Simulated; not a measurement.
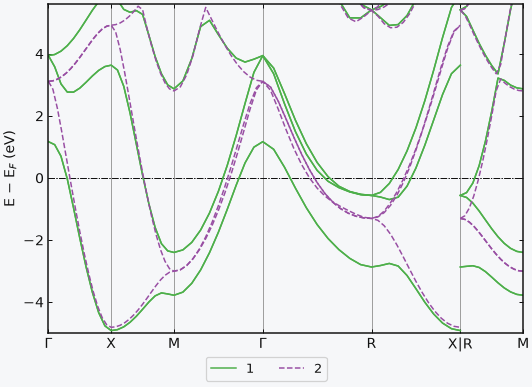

Band structures of Bi, space group Pm-3m (No. 221), 1 atom in the cell, by two methods on the same cell. Each is counted from its own Fermi level.

Which curve is which? The methods: PBE+SOC, PBE.

Answer. 1 is PBE+SOC; 2 is PBE. PBE+SOC gives a metal and PBE gives a metal. Spin-orbit coupling splits levels that are degenerate without it.

Settings. PBE+SOC: DFT PBE, spin-orbit coupling, plane waves, PAW, 16×16×16 k mesh, 420 eV cutoff. PBE: DFT PBE, scalar-relativistic, plane waves, PAW, no spin polarisation, 16×16×16 k mesh, 420 eV cutoff, Gaussian smearing of 0.1 eV.

The structure is an invented one, so it need not be a known or stable phase.

Cost: of two timed runs behind this, the shorter took 26 s of wall time and the longer 60 s, on one thread of Intel Xeon at 2.5 GHz (Skylake/Cascade Lake). The hosts were shared, and the program was a development build.
